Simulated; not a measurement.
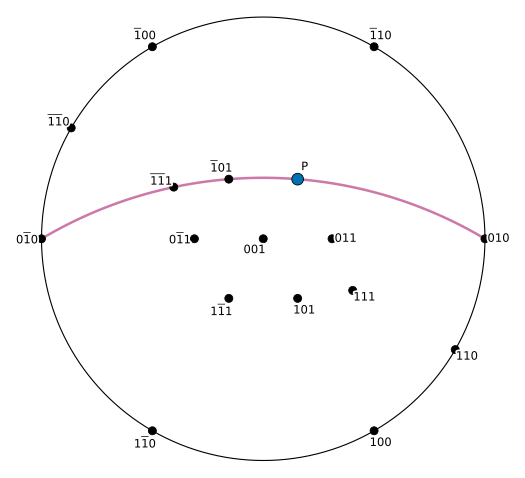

Crystal: Pt, the geometry relaxed with DFT, PBE, plane waves (420 eV) with PAW, scalar-relativistic; the starting structure was generated, so it need not be a known form of this composition. Stereographic projection of plane normals (upper hemisphere) centred on (0 0 1). Geometry calculated from the standardised cell; symmetry tolerance 0.002 Å.

a = 4.536 Å, b = 4.536 Å, c = 2.699 Å, α = 90.00°, β = 90.00°, γ = 120.00°.

Index the pole marked P.

Answer. P is (−1 1 1), in four indices (−1 1 0 1), 34.5° from the centre.

Which zone does the coloured great circle trace?

Answer. The zone [1 0 1]: its poles satisfy h + l = 0.

What is the angle between the normals of (1 0 1) and (−1 1 1), and what are their d_hkl = 1/|g|?

Answer. 58.7°; d = 2.224 Å and 2.224 Å.

Timing: a run of the PBE relaxation behind this (3 atoms in its input) took 57 s (wall time) on 2 threads of Arm Neoverse V1, with a peak memory of 0.43 GiB. The host was shared, so the time is rough. The program was a development build.
